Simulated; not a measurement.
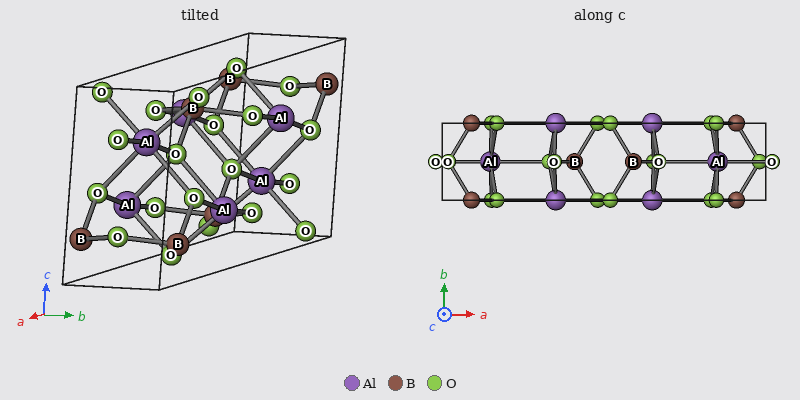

The figure gives a ball-and-stick picture of the atoms, viewed slightly off an axis and along the c axis. The wireframe shows the conventional unit cell.

AlBO₃, space group C2/m (No. 12), a = 11.392 Å, b = 2.658 Å, c = 5.052 Å, α = 90.00°, β = 101.08°, γ = 90.00°. Its origin is a structure type filled with these elements by a generator (whether the compound takes this form wasn't checked). Earlier steps of the study, as a rule a relaxation of our own, may have changed the cell and positions, so they can lie some per cent off the listed ones. It went into a calculation with the program.

This one geometry was computed with an electronic-structure code (DFT, plane waves, PAW) at four levels of theory: PBE, PBE0, HSE06 and r2SCAN. It was relaxed beforehand with r2SCAN.

> Which level gives the highest pressure at this volume, and what does that say about its equilibrium volume?

Highest: PBE (7.4 GPa), which points to the largest equilibrium volume. Lowest, with the smallest volume: PBE0 (-1.7 GPa) and HSE06 (-1.7 GPa). Levels within 0.5 GPa of each other can't be told apart.

> How does the band gap change with the level of theory?

PBE: a gap of 6.27 eV, indirect; r2SCAN: a gap of 7.15 eV, indirect; HSE06: a gap of 8.32 eV, indirect; PBE0: a gap of 9.10 eV, indirect.

> Collect the results in a table.

| level | cutoff (eV) | k-mesh of the run's cell | gap (eV) | pressure (GPa) |
| --- | --- | --- | --- | --- |
| PBE | 420 | 10×10×6 | 6.27 | 7.4 |
| PBE0 | 420 | 6×6×4 | 9.10 | -1.7 |
| HSE06 | 420 | 6×6×4 | 8.32 | -1.7 |
| r2SCAN | 500 | 10×10×6 | 7.15 | 0.0 |

Gaps are taken on the k-mesh, the band path or extra points of each run.

Wall times with 10 atoms in the input: PBE band structure, 8.7 s; r2SCAN single point, 20 s; PBE0 single point, 2.4 min; HSE06 single point, 2.5 min. They ran on 4 threads of Arm Neoverse V1. Launch command: `dft run input.yaml --threads 4 --pin off --max-ram 6451MiB --backend cpu --events-out ev --progress --plain --runs-dir out`. This isn't a like-for-like benchmark. The hosts were shared with other jobs. The program was a development build.
